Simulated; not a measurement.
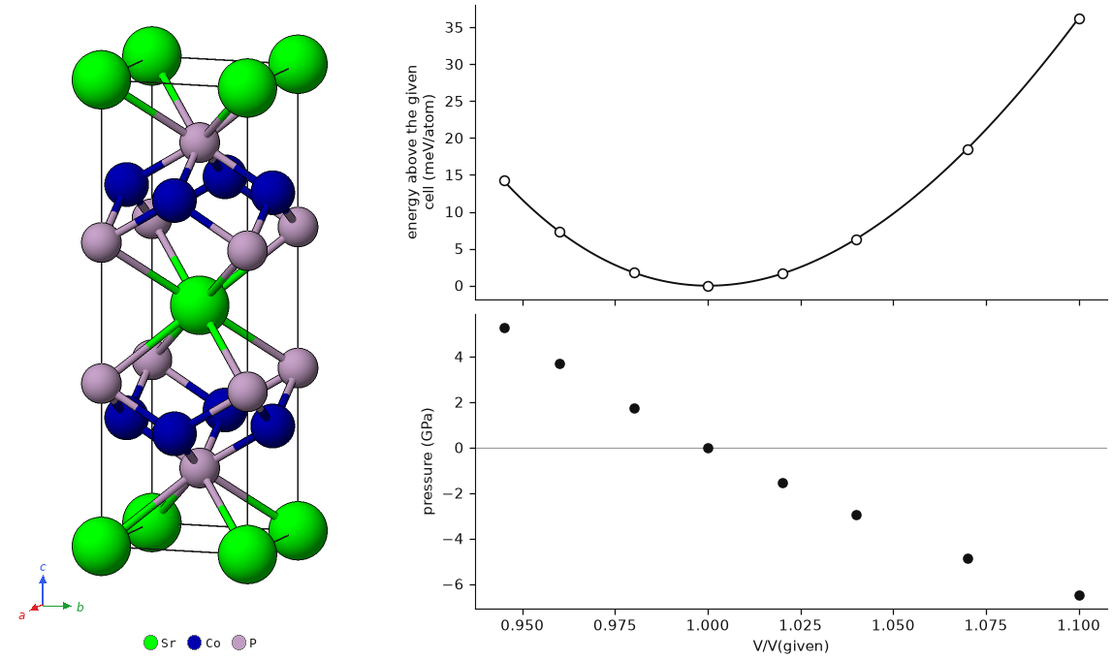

Computed with an electronic-structure code: plane-wave density functional theory, PAW datasets, Gaussian smearing 0.05 eV: equation of state, the given cell scaled in volume with shape and atoms relaxed at each volume; third-order Birch-Murnaghan fit. Level: PBE, collinear spin. The state reached is ferromagnetic.

PAW set soft_2; wave cutoff 420 eV; k mesh 10×10×10; symmetry use detected.

Cell as given: a = 6.383 Å, b = 6.383 Å, c = 6.383 Å, α = 145.49°, β = 145.49°, γ = 49.61°; 5 atoms.

Energy above the given cell and pressure against V/V(given) for SrCo₂P₂, space group I4/mmm (No. 139) (cell built by us, not taken from a database). The conventional cell is drawn beside the plot.

V(given) is 16.62 Å³/atom.

A third-order Birch–Murnaghan fit gives V0 = 16.62 Å³/atom, B0 = 82.1 GPa and B′ = 4.0. The energy above the given cell is 14.23 meV/atom at V/V(given) 0.945 and 36.27 meV/atom at 1.100; the lowest computed point is at V/V(given) 1.000 (0.00 meV/atom), in a single well. The pressure falls from 5.3 GPa at V/V(given) 0.945 to −6.5 GPa at 1.100, and changes sign near 1.000. The solid is metallic at every point.

Limits of the calculation: not tested for a lower state.

Run times: 8 of the runs behind this (inputs of 5 atoms) took 12 to 21 s of wall time each (median 14 s), on 4 threads of AMD EPYC 9R45 (Zen 5). Launch command: `dft run input.yaml --threads 4 --pin off --max-ram 7168MiB --backend cpu --events-out ev --progress --plain --runs-dir out`. The hosts were shared, and the program was a development build.
